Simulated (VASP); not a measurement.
Input of the run:

POSCAR:
```
Mg2ZnO3
1.0
   -1.5144300000      1.5144300000      6.4097100000
    1.5144300000     -1.5144300000      6.4097100000
    1.5144300000      1.5144300000     -6.4097100000
Mg Zn O
2 1 3
Direct
    0.3343280000      0.3343280000      0.0000000000
    0.6656720000      0.6656720000      0.0000000000
    0.0000000000      0.0000000000      0.0000000000
    0.8314750000      0.8314750000      0.0000000000
    0.1685250000      0.1685250000      0.0000000000
    0.5000000000      0.5000000000      0.0000000000
```

INCAR.step1:
```
  ALGO = Normal
  EDIFF = 1E-6
  ENCUT = 520
  GGA = PE
  ISIF = 2
  ISMEAR = 0
  KPAR = 4
  LASPH = True
  LCHARG = True
  LREAL = False
  LWAVE = False
  NELM = 80
  PREC = Accurate
  SIGMA = 0.03
```

KPOINTS.step1:
```
k-points
0
Gamma
  12 12 12
```

INCAR.step2:
```
  ALGO = Normal
  EDIFF = 1E-6
  ENCUT = 520
  GGA = PE
  ICHARG = 11
  ISIF = 2
  ISMEAR = -5
  KPAR = 4
  LASPH = True
  LCHARG = False
  LORBIT = 10
  LREAL = False
  LWAVE = False
  NEDOS = 2001
  NELM = 80
  PREC = Accurate
  SIGMA = 0.03
```

KPOINTS.step2:
```
k-points
0
Gamma
  18 18 18
```

System: Mg2ZnO3, space group I4/mmm, 6 atoms in the primitive cell.

Method: PBE, VASP PAW PBE potentials, release 64 (Mg, Zn, O), no spin polarisation, no spin-orbit coupling, 12×12×12 k mesh in the self-consistent step, 520 eV cutoff, Gaussian smearing of 0.03 eV (VASP 6.6.1).

Predict the main features of the density of states.

There is a gap; over the k points computed it is 2.24 eV. By projected weight, the top eV of the valence band is O p (75 %) and Zn d (22 %). The tallest peak in the window is at −5.1 eV.

The density of states was taken on a 18×18×18 mesh with the tetrahedron method. LDA, GGA and most meta-GGA functionals understate gaps. The cell was built by a generator and needn't be a form met in nature.

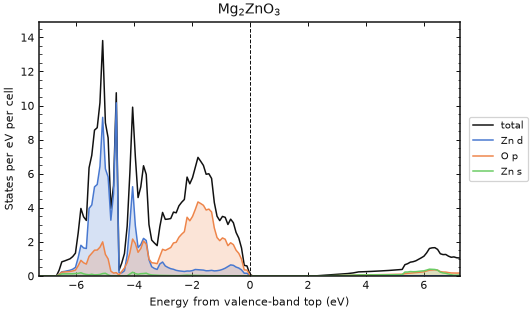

Density of states. Energies are counted from the top of the valence band. The partial curves are projected inside the PAW spheres; the rest of the total lies in parts that aren't drawn and between the spheres.

Timing: the VASP run behind this (6 atoms in its input) needed 4.6 min on 4 MPI ranks of Intel Xeon 6975P-C (Granite Rapids). Command: `mpirun -np 4 vasp_std > vasp.out`. The host was shared with other jobs, which can slow a run.
